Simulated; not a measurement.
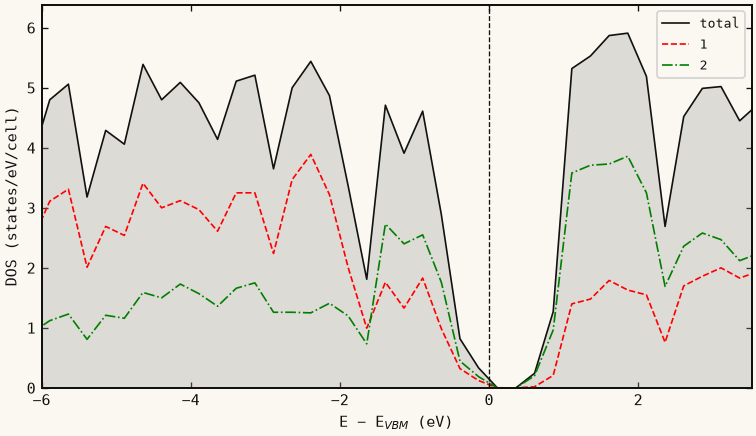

Density of states. Energies are counted from the top of the valence band. The partial curves are projected on Löwdin-orthogonalised atomic shells.

The material is WSe₂, space group P1 (No. 1), 6 atoms in the cell, a distorted cell.

Method: DFT with r2SCAN, PAW plane waves, no spin polarisation, 6×6×2 k mesh, Gaussian smearing of 0.012 eV.

Q: The numbered curves are projections. Which is which? The candidates: Se 4p, W 5d.

A: 1 is Se 4p; 2 is W 5d.

Q: Metal or insulator, going by the density of states?

A: There is a gap; over the k points computed it is 0.52 eV.

The atoms aren't at rest in this cell (largest force 4.3 eV/Å), so the relaxed material can differ. Spin-orbit coupling is left out, which matters for W.

Time and hardware: the run behind this (6 atoms in its input) took 71 s on 2 threads (processor not recorded). The program was a development build.
